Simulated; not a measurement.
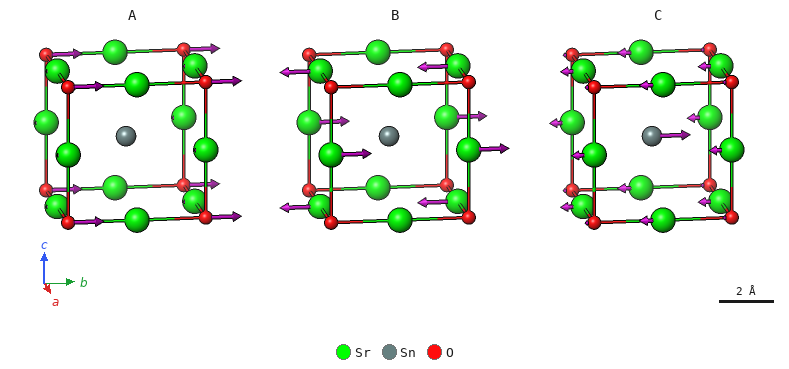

Modes of a crystal of Sr$_{3}$SnO (a generated structure), space group Pm-3m (No. 221), at the zone centre (one member of each degenerate set). The purple arrows are the displacements of the atoms (eigenvector over the root of the mass), of arbitrary overall length and sign. The picture is a ball-and-stick view of the cell of the calculation, seen from a free direction.

Theory: DFT PBE, scalar-relativistic, plane waves, PAW.

The frequencies depend somewhat on the k-mesh and the smearing.

Which are infrared-active and which Raman-active?

A is T₁u, infrared-active by symmetry (232 cm⁻¹). B is T₂u, silent by symmetry (neither infrared- nor Raman-active) (85 cm⁻¹). C is T₁u, infrared-active by symmetry (84 cm⁻¹). The crystal has a centre of inversion, so no mode is both. In a metal the free carriers screen the infrared response.

Timing: the PBE phonon run behind this needed 2.3 min of wall time on one thread of Intel Xeon 6975P-C (Granite Rapids), with a peak memory of 1.7 GiB. The host was shared with other jobs. The program was a development build.
